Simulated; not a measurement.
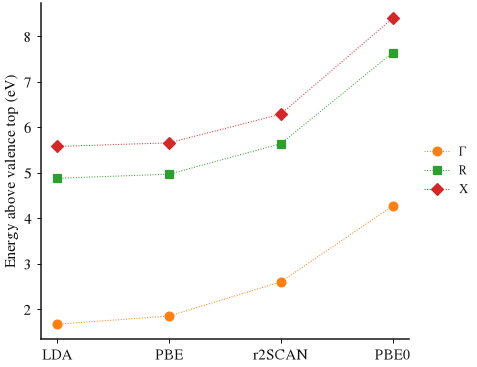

Lowest conduction level at each named k point, counted from the valence-band top at R, by several methods on one cell of cubic perovskite-type CaSnO₃, space group Pm-3m, 5 atoms in the cell, relaxed with r2SCAN; cubic a = 4.017 Å. All runs are without spin-orbit coupling and carry no moments. The cell is at 5 GPa in PBE.

| method | program | Γ (eV) | R (eV) | X (eV) |
| --- | --- | --- | --- | --- |
| LDA | unnamed code | 1.67 | 4.88 | 5.58 |
| PBE | unnamed code | 1.85 | 4.97 | 5.66 |
| r2SCAN | unnamed code | 2.60 | 5.64 | 6.29 |
| PBE0 | unnamed code | 4.27 | 7.64 | 8.40 |

What does HSE06 give? It was run as: HSE06, built-in PAW set, 4×4×4 k mesh, 420 eV cutoff, fixed occupations.

HSE06 screens off the long-range part of PBE0's exact exchange, so it lies between PBE and PBE0, here 0.73 eV under PBE0 at Γ. HSE06 gives 3.54 eV at Γ, 6.87 eV at R and 7.62 eV at X, which is +1.69 eV from PBE at Γ.

Does HSE06 shift these levels rigidly from PBE?

The shifts are +1.69 eV at Γ, +1.90 eV at R and +1.96 eV at X, and at points that aren't plotted +2.07 eV (M): over the named points that both runs hold, a spread of 0.38 eV on a mean of 1.90 eV, so one shift describes them only roughly.

How do the methods rank at Γ?

From low to high: LDA 1.67, PBE 1.85, r2SCAN 2.60, HSE06 3.54, PBE0 4.27 eV.

Settings. LDA: built-in PAW set, 6×6×6 k mesh, 420 eV cutoff, fixed occupations. PBE: built-in PAW set, 6×6×6 k mesh, 420 eV cutoff, Fermi-Dirac smearing of 0.02 eV. r2SCAN: built-in PAW set, 6×6×6 k mesh, 500 eV cutoff, fixed occupations. PBE0: built-in PAW set, 4×4×4 k mesh, 420 eV cutoff, fixed occupations.

These are five of the 6 methods that were run on this cell. CaSnO3 is cubic only at high temperature; at room temperature it is distorted. LDA, r2SCAN, HSE06 and PBE0: the PAW data sets were made with another functional. LDA, GGA and most meta-GGA functionals understate gaps.

Wall times with 5 atoms in the input: LDA single point, 1.1 s on 2 threads; PBE band structure, 1.6 s on 2 threads; r2SCAN single point, 2.3 s on 2 threads; PBE0 single point, 36 s on one NVIDIA H100 GPU, with 2 threads; HSE06 single point, 45 s on one NVIDIA H100 GPU, with 2 threads. They ran on 2 threads of AMD EPYC 7R13 (Zen 3), plus one NVIDIA H100 GPU for 2 of the runs. This isn't a like-for-like benchmark. The hosts were shared, and the program was a development build.
